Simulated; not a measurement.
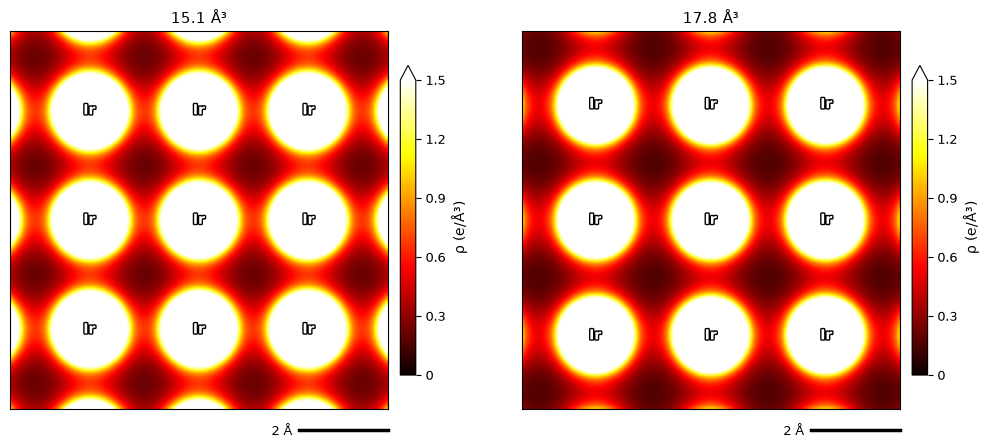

Ir. The valence pseudo-density of cells scaled evenly to different volumes (given per atom above each panel), on the (100) plane of each (indices in the axes of the cell below), at one length scale and on one colour scale.

A generated structure, not necessarily the stable one; computed without spin polarisation.

These are results of an electronic-structure code, DFT, PBEsol, plane waves (420 eV) with PAW, scalar-relativistic, not measurements.

Core electrons are frozen (PAW), and the valence fields are smoothed inside the atomic spheres.

The largest cell:

```xyz
1
Lattice="2.6087 0.0000 0.0000 0.0000 2.6087 0.0000 0.0000 0.0000 2.6087" Properties=species:S:1:pos:R:3 pbc="T T T"
Ir    0.0000    0.0000    0.0000
```

| volume (Å³/atom) | Ir–Ir contact in the plane (Å) | ρ at its midpoint (e/Å³) | pressure (GPa) | 
| --- | --- | --- | --- |
| 15.12 | 2.473 | 0.668 | 27.4 | 
| 17.09 | 2.576 | ? | ? | 
| 17.75 | 2.609 | 0.514 | −17.8 | 

Estimate the missing row, and compare with the calculation.

Over the known rows ln ρ falls by 1.93 per Å of Ir–Ir distance (the line through the two), which gives 0.548 e/Å³ at 2.576 Å; the calculation gives 0.554 e/Å³. For the pressure, a straight line in volume between the neighbouring rows gives −6.5 GPa; the calculation gives −10.2, lower because pressure rises ever faster on compression.

Timing: 3 timed runs behind this (PBEsol equation of state) took 1.3 to 1.4 s of wall time each, on 2 threads (processor not recorded). The program was a development build.
